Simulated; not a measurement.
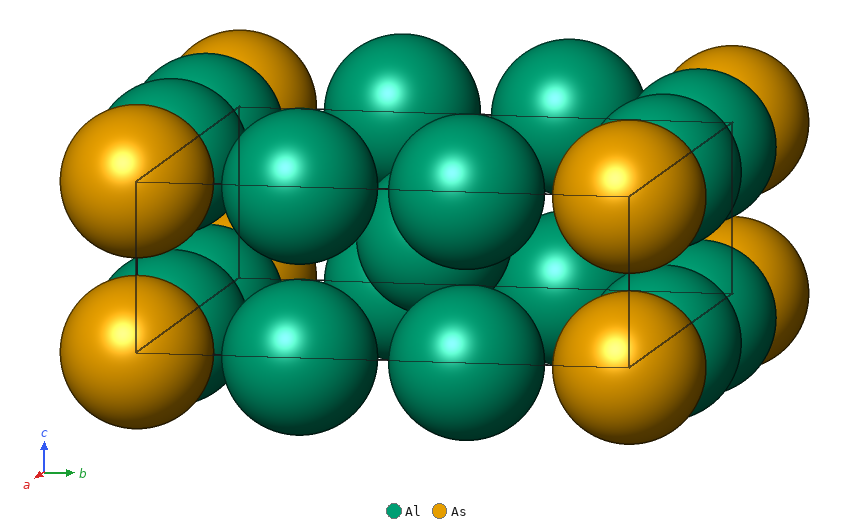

Structure drawing (space-filling), viewed slightly off an axis. The lines enclose the conventional unit cell; boundary atoms appear with their images. Cell: a = 7.74 Å, b = 7.74 Å, c = 2.66 Å, α = 90.00°, β = 90.00°, γ = 90.00°.

Its origin is a random cell made by a generator, so it need not be a real form of the compound. Earlier steps of the study, as a rule a relaxation of our own, may have changed the cell and positions, so they can lie some per cent off the listed ones. It was the input of a calculation with the program.

**Explain the picture.**

It has the composition Al5As. It belongs to space group P4/mmm (No. 123) and has a primitive tetragonal lattice. Cell content 5 Al, 1 As; Z = 1. Each As atom has four Al and two As in an octahedral arrangement (about 2.6 Å to Al, 2.7 Å to As) around it. Al takes two kinds of site: 4l with three Al and one As in a square planar arrangement (about 2.6 Å to Al, 2.6 Å to As); 1d with two Al in a linear arrangement at about 2.7 Å.

The calculation used an electronic-structure code, DFT PBE, scalar-relativistic, plane waves, PAW, with 420 eV cutoff, Brillouin-zone sampling on a 6×6×14 mesh, Gaussian smearing of 0.1 eV, no spin polarisation.

**Is the electronic structure metallic or gapped?**

No gap: in this calculation bands cross the Fermi level.

**What does a Bader analysis give?**

Al +0.08 to +0.33 e; As -1.38 e.

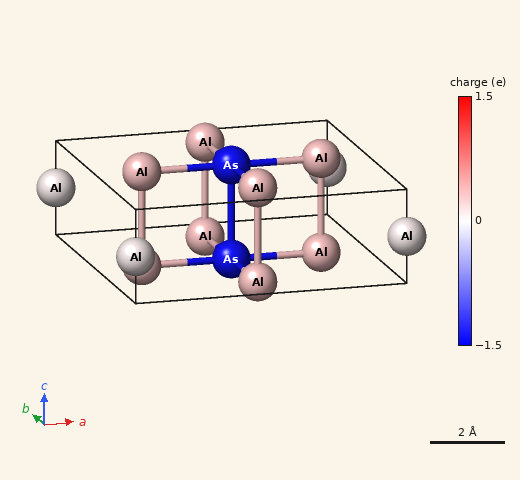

The atoms coloured by those charges. The run's cell of 6 atoms is drawn, so axes and origin can differ from the first picture.

**Is this the optimised geometry for these settings?**

Yes. All forces vanish to within 0.01 eV/Å. The pressure is 0.0 GPa, close to zero.

The PBE single point behind this (6 atoms in its input) took 2 min of wall time on one thread of Arm Neoverse V1, with a peak memory of 0.66 GiB. The command was `dft run input.yaml --threads 1 --pin off --max-ram 2560MiB --backend cpu --events-out ev --progress --plain --runs-dir out`. The host was shared, and the program was a development build.
